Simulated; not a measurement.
System: Si (space group Pm-3m).

Calculation: plane-wave DFT, scalar-relativistic PAW made under PBE with cores redone for the functional, no dispersion; the given relaxed cell is scaled uniformly, energy at zero smearing counts from the unscaled cell, pressure at the given Fermi-Dirac smearing is positive in compression. All runs: no spin polarisation.

smearing width 0.1 eV; k mesh 14×14×14.

Settings that differ: r2SCAN: wave cutoff 500 eV; PBE: wave cutoff 420 eV; V(given) differs: r2SCAN 16.05 Å³/atom, PBE 16.20 Å³/atom.

What does the calculation give for the energy change per atom against V/V(given), with one curve for each functional? The cases: r2SCAN; PBE.

The fitted equilibrium volumes, smallest first, are r2SCAN 16.13, PBE 16.25 Å³/atom. The fitted bulk moduli, smallest first, are PBE 102, r2SCAN 106 GPa.

r2SCAN:
| V/V(given) | energy change per atom (meV) |
| --- | --- |
| 0.88 | 104 |
| 0.92 | 45 |
| 0.96 | 11 |
| 1.00 | 0 |
| 1.04 | 6 |
| 1.08 | 26 |
| 1.12 | 58 |

PBE:
| V/V(given) | energy change per atom (meV) |
| --- | --- |
| 0.88 | 98.26 |
| 0.92 | 41.28 |
| 0.96 | 10.19 |
| 1.00 | 0.00 |
| 1.04 | 6.60 |
| 1.08 | 26.63 |
| 1.12 | 57.39 |

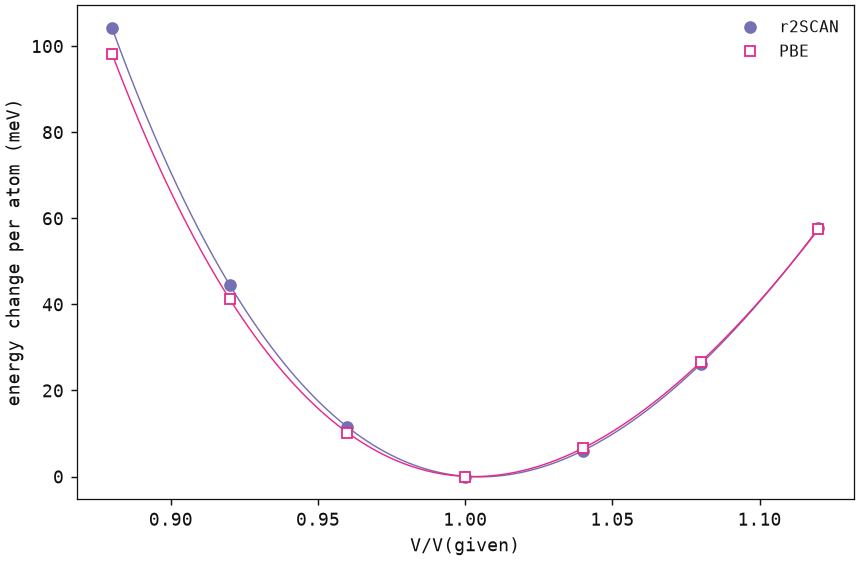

Wall times: PBE equation of state (7 runs), 1.5 to 2.6 s each; r2SCAN equation of state (7 runs), 2.9 to 3.6 s each. They ran on one thread of Intel Xeon Platinum 8259CL (Skylake/Cascade Lake). This isn't a like-for-like benchmark. The hosts were shared with other jobs. The program was a development build.
